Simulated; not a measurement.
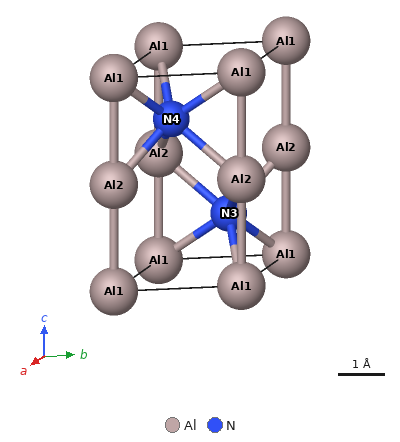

The structure of run 1 (ball-and-stick view of the cell of the calculation, seen slightly off an axis; atoms are numbered from 1 in the order of the input).

# AlN: a changed input and its effect

System: AlN (P6₃/mmc, 4 atoms in the cell).
Method of run 1: DFT, PBEsol, plane waves, PAW, no spin polarisation.

The structure was built on a prototype by a generator. The geometry comes from this level: PBE. Text and figures count atoms from 1; the logs count them from 0 in places.

### The input, run 1
```yaml
crystal:
  lattice:
    - [2.8557215705, 0.0, 0.0]
    - [-1.4278607853, 2.4731274262, 0.0]
    - [0.0, 0.0, 4.8831001135]
  atoms:
    - { symbol: Al, position: [0.0, 0.0, 0.0] }
    - { symbol: Al, position: [0.0, 0.0, 0.5] }
    - { symbol: "N", position: [0.3333333333, 0.6666666667, 0.25] }
    - { symbol: "N", position: [0.6666666667, 0.3333333333, 0.75] }
kpoints:
  mp_grid: { grid: [12, 12, 6] }
hamiltonian:
  xc: pbesol
scf:
  occupations: { method: fermi_dirac, width: 0.02 }
relax:
  f_tol: 0.005
  cell: {}
```

Launched with:
```bash
dft run input.yaml --threads 2 --pin off --max-ram 2211MiB --backend cpu --events-out ev --progress --plain --runs-dir out
```

Hardware: 2 threads of Arm Neoverse V2, 24 GiB of memory available, shared host.

### Output, shortened to warnings, some set-up lines, iterations and results (run 1)
```
Basis set: ecut = 420 eV, 677 PW (Γ), exchange–correlation on 40×40×72 points (8 copies of the dense FFT grid, shifted against one another)
Symmetry: 24 space group operations
k-points: 76 of 864
Initial density: superposition of atomic densities (neutral atoms: chi_scale 0, normalization atom), corrected by the library's trained network
[...]
SCF iter   1: F=—  HF=-1810.854441 eV  |F-HF|=—  |Δ(HF+E_count)|=         —  Δρ=1.37e-2  dr2=6.30e-2  ethr=1.77e-3  ⟨swp⟩=6.2  Hψ=6304  notcnv=0
SCF iter   2: F=—  HF=-1810.837359 eV  |F-HF|=—  |Δ(HF+E_count)|=   1.71e-2  Δρ=5.17e-3  dr2=6.73e-3  ethr=3.94e-4  ⟨swp⟩=2.6  Hψ=2311  notcnv=0
SCF iter   3: F=—  HF=-1810.835256 eV  |F-HF|=—  |Δ(HF+E_count)|=   2.10e-3  Δρ=9.43e-4  dr2=9.58e-5  ethr=4.20e-5  ⟨swp⟩=2.1  Hψ=1671  notcnv=0
SCF iter   4: F=—  HF=-1810.835279 eV  |F-HF|=—  |Δ(HF+E_count)|=   2.22e-5  Δρ=7.82e-5  dr2=7.08e-7  ethr=5.99e-7  ⟨swp⟩=2.0  Hψ=1156  notcnv=0
SCF iter   5: F=-1810.835279 eV  HF=-1810.835279 eV  |F-HF|=2.34e-10  |Δ(HF+E_count)|=   2.00e-7  Δρ=7.92e-6  dr2=6.51e-9  ethr=4.43e-9  ⟨swp⟩=2.4  Hψ=1400  notcnv=0
[... 33 lines ...]
SCF iter   2: F=—  HF=-1810.845174 eV  |F-HF|=—  |Δ(HF+E_count)|=   8.23e-6  Δρ=4.22e-6  dr2=3.57e-9  ethr=8.48e-11  ⟨swp⟩=2.0  Hψ=1516  notcnv=0
SCF iter   3: F=—  HF=-1810.845174 eV  |F-HF|=—  |Δ(HF+E_count)|=   1.91e-9  Δρ=7.96e-7  dr2=1.66e-10  ethr=2.23e-11  ⟨swp⟩=2.1  Hψ=1514  notcnv=0
SCF iter   4: F=-1810.845174 eV  HF=-1810.845174 eV  |F-HF|=5.91e-12  |Δ(HF+E_count)|=  3.46e-11  Δρ=3.20e-7  dr2=2.30e-11  ethr=1.00e-12  ⟨swp⟩=4.0  Hψ=2794  notcnv=0
SCF 7 converged in 4 iterations: F = -1810.845174 eV  dr2 = 2.30e-11
relax step   7: F+E_penalty+E_count = -1810.84517385 eV  Δ(F+E_penalty+E_count) = +2.044e-5 eV  max|allowed force component| = 1.573e-16 eV/Å  Δτ_max = 0.0000 Å  P = -0.003 …
basis re-selected at this cell: Δ(F+E_penalty+E_count) = +2.044e-5 eV, ΔP = -0.000 GPa vs the last step (what re-selecting the basis moved, of the pressure what is left beyond the Pulay correction that the steps carried, after the strain that the cell walked since its last selection, with what the …
SCF converged after 4 iterations
Free energy (F): -1810.845174 eV
Harris-Foulkes:  -1810.845174 eV  (|F-HF|=5.91e-12)
Internal energy: -1810.845174 eV  (E = F + TS)
E sigma→0 (E₀):  -1810.845174 eV
Fermi energy:    13.273659 eV
--- Per-component energies (eV) ---
  E_band       = 71.017811
  E_kinetic    = 322.885669
  E_local      = -341.716688  (includes V_loc(G=0)·N_el)
  E_nonlocal   = 109.214731
  E_hartree    = 122.443578
  E_xc         = -203.897316
  E_vxc        = -218.376924  (∫ρ·V_xc dr)
  E_paw        = -1154.774505  (= ΣΔE_a)
  E_vpaw       = -45.876339  (= ΣTr[D̂ρ^β])
  E_aug_tail   = 0.000185  (compensation charges beyond the density's cutoff)
  E_ewald      = -665.095304
  E_core_change = 0.094476  (= ΣΔE_core)
  E_smearing   = -0.000000  (= −TS)
  E_closure    = 0.000000  (closes the sum)
  Σ components = -1810.845174   (vs F -1810.845174, Δ=0.00e0)
--- Forces (eV/Å), atoms counted from 1 ---
  atom   1  Al     0.00000000     0.00000000     0.00000000
  atom   2  Al    -0.00000000     0.00000000    -0.00000000
  atom   3  N     -0.00000000     0.00000000    -0.00000000
  atom   4  N      0.00000000     0.00000000     0.00000000
  max |Σ_I F_I| component: 7.40e-17 eV/Å
--- Stress (GPa, compression-positive) ---
       -0.002837      -0.000000       0.000000
       -0.000000      -0.002837       0.000000
       -0.000000       0.000000      -0.002301
  P = ⅓ Tr σ = -0.0027 GPa (-0.027 kbar)
--- Relaxed structure (5 steps of the walk, 5 accepted, 2 SCFs on fresh bases) ---
  F+E_penalty+E_count = -1810.84517385 eV   max|allowed force component| = 1.573e-16 eV/Å   (the final SCF, on the basis selected at the relaxed cell)
  cell:  # Å, volume = 33.8244 Å³
    - [2.8359915992235805, 2.8668101571016524e-11, -6.570211544846583e-19]
    - [-1.4179957996366175, 2.456040769832543, 3.285105772480815e-19]
    - [-1.1234638933887895e-18, 1.158705181614668e-33, 4.856121515867019]
  atoms:
    - { symbol: Al, position: [2.114083564193819e-34, -1.9062972495480754e-35, -2.0542042747157846e-37] }
[...]
```

The input of run 2 differs as follows (lines with − go, lines with + come):
```diff
-  xc: pbesol
+  xc: r2scan
+output:
+  write_density: true
+  write_potential: true
+  elf: true
+  volumetric_format: npy
```

What does this change do to the results?

The total energies belong to different methods, so their difference says nothing on which is more stable or more accurate. The volume per atom goes from 8.46 to 8.41 Å³. The functional changes from PBEsol to r2SCAN. The SCF takes 27 iterations over all geometry steps against 29. The default cutoff goes from 420 to 500 eV with the change. On the same kind of shared host run 2 took about 2.2 times as long.

### Output, shortened to warnings, some set-up lines, iterations and results (run 2)
```
Basis set: ecut = 500 eV, 881 PW (Γ), exchange–correlation on 96×96×144 points (64 copies of the dense FFT grid, shifted against one another)
Symmetry: 24 space group operations
k-points: 76 of 864
Initial density: superposition of atomic densities (neutral atoms: chi_scale 0, normalization atom), corrected by the library's trained network
[...]
SCF iter   1: F=—  HF=-1855.366036 eV  |F-HF|=—  |Δ(HF+E_count)|=         —  Δρ=6.39e-3  dr2=1.04e-2  dr2_τ=2.81e-1  ethr=1.77e-3  ⟨swp⟩=6.2  Hψ=6350  notcnv=0
SCF iter   2: F=—  HF=-1855.591712 eV  |F-HF|=—  |Δ(HF+E_count)|=   2.26e-1  Δρ=5.15e-3  dr2=5.77e-3  dr2_τ=1.25e-4  ethr=6.48e-5  ⟨swp⟩=3.0  Hψ=2732  notcnv=0
SCF iter   3: F=—  HF=-1855.592927 eV  |F-HF|=—  |Δ(HF+E_count)|=   1.22e-3  Δρ=3.82e-3  dr2=5.65e-3  dr2_τ=2.84e-4  ethr=3.61e-5  ⟨swp⟩=3.0  Hψ=2036  notcnv=0
SCF iter   4: F=—  HF=-1855.592245 eV  |F-HF|=—  |Δ(HF+E_count)|=   6.82e-4  Δρ=1.04e-3  dr2=2.19e-4  dr2_τ=3.74e-5  ethr=3.53e-5  ⟨swp⟩=2.1  Hψ=1675  notcnv=0
SCF iter   5: F=—  HF=-1855.592254 eV  |F-HF|=—  |Δ(HF+E_count)|=   9.14e-6  Δρ=4.26e-4  dr2=4.76e-5  dr2_τ=1.23e-6  ethr=1.37e-6  ⟨swp⟩=1.0  Hψ=912  notcnv=0
[... 29 lines ...]
SCF iter   3: F=—  HF=-1855.609113 eV  |F-HF|=—  |Δ(HF+E_count)|=   5.38e-8  Δρ=7.18e-6  dr2=1.18e-8  dr2_τ=1.91e-9  ethr=4.74e-10  ⟨swp⟩=2.0  Hψ=1394  notcnv=0
SCF iter   4: F=—  HF=-1855.609113 eV  |F-HF|=—  |Δ(HF+E_count)|=   2.50e-9  Δρ=1.35e-6  dr2=1.59e-10  dr2_τ=4.67e-11  ethr=7.37e-11  ⟨swp⟩=2.0  Hψ=1387  notcnv=0
SCF iter   5: F=-1855.609113 eV  HF=-1855.609113 eV  |F-HF|=4.55e-13  |Δ(HF+E_count)|=  3.22e-10  Δρ=1.34e-7  dr2=2.85e-12  dr2_τ=2.36e-13  ethr=1.00e-12  ⟨swp⟩=6.2  Hψ=4247  …
SCF 6 converged in 5 iterations: F = -1855.609113 eV  dr2 = 2.85e-12
relax step   6: F+E_penalty+E_count = -1855.60911350 eV  Δ(F+E_penalty+E_count) = +1.583e-4 eV  max|allowed force component| = 3.215e-16 eV/Å  Δτ_max = 0.0000 Å  P = -0.001 …
basis re-selected at this cell: Δ(F+E_penalty+E_count) = +1.583e-4 eV, ΔP = +0.003 GPa vs the last step (what re-selecting the basis moved, of the pressure what is left beyond the Pulay correction that the steps carried, after the strain that the cell walked since its last selection, with what the …
SCF converged after 5 iterations
Free energy (F): -1855.609113 eV
Harris-Foulkes:  -1855.609113 eV  (|F-HF|=4.55e-13)
Internal energy: -1855.609113 eV  (E = F + TS)
E sigma→0 (E₀):  -1855.609113 eV
Fermi energy:    13.700845 eV
--- Per-component energies (eV) ---
  E_band       = 65.821940
  E_kinetic    = 326.687675
  E_local      = -343.975680  (includes V_loc(G=0)·N_el)
  E_nonlocal   = 106.448920
  E_hartree    = 125.887882
  E_xc         = -199.993736
  E_vxc        = -241.717059  (∫ρ·V_xc dr)
  E_paw        = -1204.228944  (= ΣΔE_a)
  E_vpaw       = -46.318610  (= ΣTr[D̂ρ^β])
  E_aug_tail   = 0.000036  (compensation charges beyond the density's cutoff)
  E_vtau       = 12.920867  (kinetic-family band-sum trace: ∫τ·v_τ [+ j·A + Jᵃ·Aᵃ] dr)
  E_ewald      = -666.255921
  E_core_change = -0.179345  (= ΣΔE_core)
  E_smearing   = -0.000000  (= −TS)
  E_closure    = 0.000000  (closes the sum)
  Σ components = -1855.609113   (vs F -1855.609113, Δ=0.00e0)
--- Forces (eV/Å), atoms counted from 1 ---
  atom   1  Al    -0.00000000     0.00000000     0.00000000
  atom   2  Al    -0.00000000     0.00000000    -0.00000000
  atom   3  N     -0.00000000     0.00000000     0.00000000
  atom   4  N      0.00000000    -0.00000000    -0.00000000
  max |Σ_I F_I| component: 4.63e-17 eV/Å
--- Stress (GPa, compression-positive) ---
       -0.001327      -0.000000      -0.000000
       -0.000000      -0.001327       0.000000
        0.000000       0.000000      -0.001376
  P = ⅓ Tr σ = -0.0013 GPa (-0.013 kbar)
--- Relaxed structure (5 steps of the walk, 5 accepted, 1 SCFs on fresh bases) ---
  F+E_penalty+E_count = -1855.60911350 eV   max|allowed force component| = 3.215e-16 eV/Å   (the final SCF, on the basis selected at the relaxed cell)
  cell:  # Å, volume = 33.6446 Å³
    - [2.8328531496448384, 2.8636376601037336e-11, -8.786107626379893e-19]
    - [-1.4164265748472191, 2.4533227927688714, 4.393053813266857e-19]
    - [-1.5023678635443662e-18, -1.3426684393450492e-33, 4.8410108813348]
  atoms:
[...]
```

### The two runs side by side

```tsv
quantity	run 1	run 2
outcome	converged	converged
free energy per atom (eV)	−452.7113	−463.9023
pressure (GPa)	0.00	0.00
volume per atom (Å³)	8.46	8.41
largest force (eV/Å)	0.000	0.000
SCF iterations	29	27
irreducible k-points	76	76
gap on the mesh (eV)	–	5.69
wall time (shared host)	5.1 s	11 s
```
